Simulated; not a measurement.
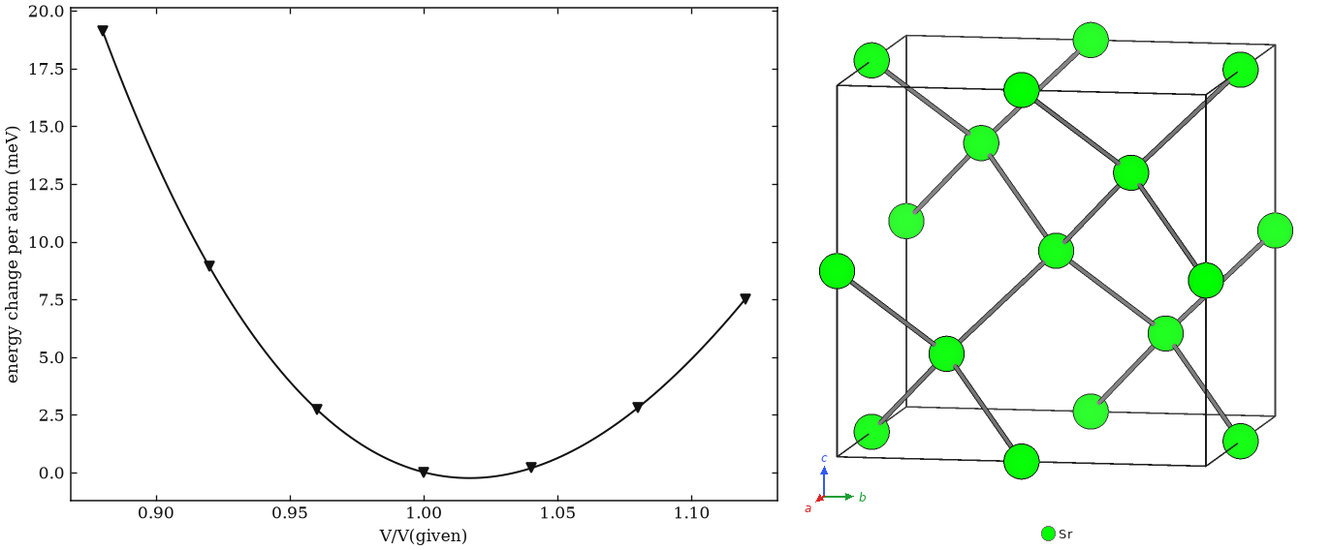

Computed with an electronic-structure code: plane-wave DFT, scalar-relativistic PAW made under PBE with cores redone for the functional, no dispersion; the given relaxed cell is scaled uniformly, energy at zero smearing counts from the unscaled cell, pressure at the given Fermi-Dirac smearing is positive in compression. Level: revPBE, no spin polarisation.

wave cutoff 420 eV; smearing width 0.1 eV; k mesh 7×7×7.

Cell as given: a = 6.926 Å, b = 6.926 Å, c = 6.926 Å, α = 60.00°, β = 60.00°, γ = 60.00°; 2 atoms.

Energy change per atom against V/V(given) for Sr, space group Fd-3m (No. 227). The conventional cell is drawn beside the plot.

V(given) is 117.49 Å³/atom.

A third-order Birch–Murnaghan fit gives V0 = 119.50 Å³/atom, B0 = 2.33 GPa and B′ = 3.3. The energy change per atom is 19.14 meV at V/V(given) 0.88 and 7.50 meV at 1.12; the lowest computed point is at V/V(given) 1.00 (0.00 meV).

Time and hardware: 7 timed runs behind this (revPBE equation of state; inputs of 2 atoms) took 1.6 to 3.5 s of wall time each (median 3 s), on 2 threads of Arm Neoverse V1. The hosts were shared, and the program was a development build.
